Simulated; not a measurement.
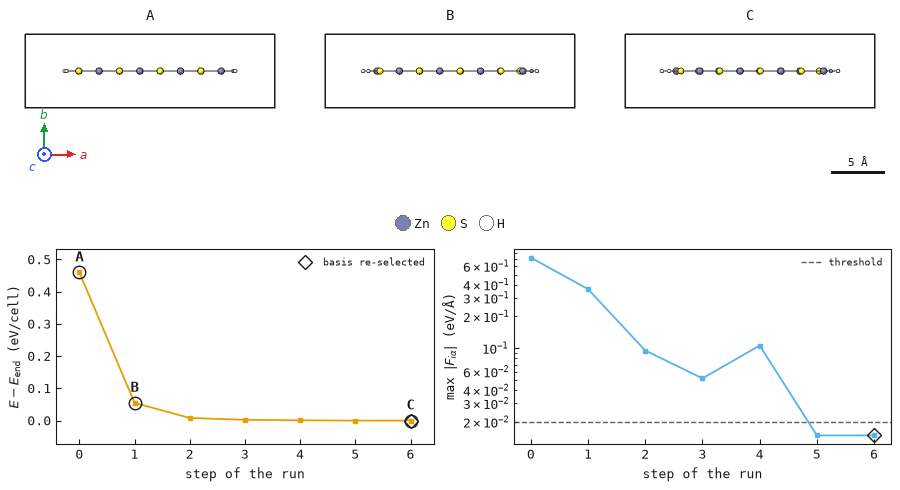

Frames of a relaxation of a wire of composition Zn₂HS₂, marked on the history of the run. The picture is a ball-and-stick view of the cell of the calculation, with the vacuum cut short, seen along the c axis.

Case: armchair ribbon, 8 formula units a period, edges capped with H.

All numbers below come from an electronic-structure code, DFT PBE, scalar-relativistic, plane waves, PAW. (plane-wave cutoff 420 eV; k-point mesh 1 × 1 × 5; occupations gaussian; smearing width 0.05 eV; no spin polarisation; cell relaxed at fixed a, b, alpha, beta, gamma; force threshold 0.02 eV/Å; at most 45 steps)

Describe the path.

Answer. The largest moves relative to the centre of the atoms, 0.29 Å, are those of Zn atoms. By element the largest moves are Zn 0.29 Å, H 0.28 Å, S 0.23 Å. Along the periodic axis the drawn cell goes c 6.731 → 6.722 Å (−0.1 %). Some distances before and after: S–Zn 2.244 → 2.328 Å, S–Zn 2.244 → 2.283 Å, S–Zn 2.244 → 2.219 Å, H–Zn 1.550 → 1.534 Å. Bond angles that change, for instance: S–Zn–S 120.0° → 101.7°, Zn–S–Zn 120.0° → 137.2°, S–Zn–H 120.0° → 131.5°. Over 5 accepted moves (6 points after the start) the energy falls by 0.460 eV per cell of the calculation. Largest force component: 0.72 eV/Å at the start, 0.015 eV/Å at the end. The SCF was repeated once at an unchanged geometry on a basis and grid sized afresh for the cell, which shifted the energy by 0.2 meV per cell of the calculation at most. Energy changes below include the shifts from bases selected anew. From step 0 to 1: Zn and H atoms move most (0.19 Å), energy −0.405 eV per cell of the calculation. From step 1 to 6: H atoms move most (0.12 Å), energy −54.9 meV per cell of the calculation.

| step | E − E(0), meV/atom | largest force component, eV/Å | note |
| --- | --- | --- | --- |
| 0 | 0.00 | 0.7231 |  |
| 1 | -20.24 | 0.3631 |  |
| 2 | -22.58 | 0.0950 |  |
| 3 | -22.87 | 0.0517 |  |
| 4 | -22.94 | 0.1060 |  |
| 5 | -22.99 | 0.0149 |  |
| 6 | -22.98 | 0.0149 | same geometry, new basis |

Run time: the PBE cell relaxation behind this (20 atoms in its input) took 1.8 min (wall time) on 4 threads of Arm Neoverse V2, with a peak memory of 2.3 GiB. Launch command: `dft run input.yaml --threads 4 --pin off --max-ram 11264MiB --backend cpu --events-out ev --progress --plain --runs-dir out`. The host was shared, so the time is rough. The program was a development build.
